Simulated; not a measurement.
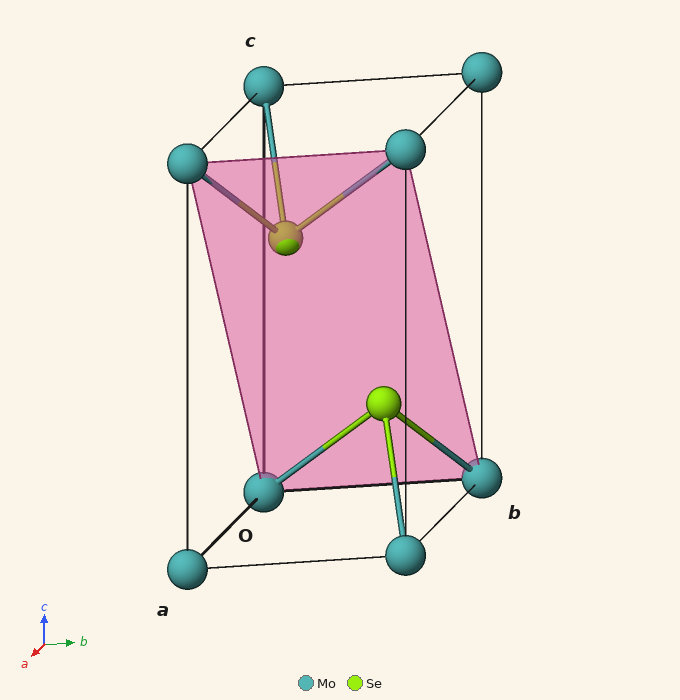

Crystal: MoSe₂, the input geometry of an electronic-structure calculation (not necessarily at equilibrium); the starting structure was generated, so it need not be a known form of this composition. Every member of one family of equally spaced planes, hx + ky + lz = a whole number, that cuts the unit cell is shaded (one member passes through the origin O). All values are computed from the atomic coordinates in the standard setting (tolerance 0.002 Å).

a = 3.303 Å, b = 3.303 Å, c = 6.520 Å, α = 90.00°, β = 90.00°, γ = 120.00°.

What are the Miller indices?

Answer. (1 0 −1), in four indices (1 0 −1 −1); the opposite sign names the same planes. The member next to the origin meets the axes a at 1, b never, c at −1.

What is the spacing?

Answer. d = 2.619 Å.

Which atoms of the cell lie in these planes (within 0.03 Å)?

Answer. The Mo atom.

The HSE06 single point behind this (3 atoms in its input) needed 26 s of wall time on 4 threads of Arm Neoverse N1. The host was shared, and the program was a development build.
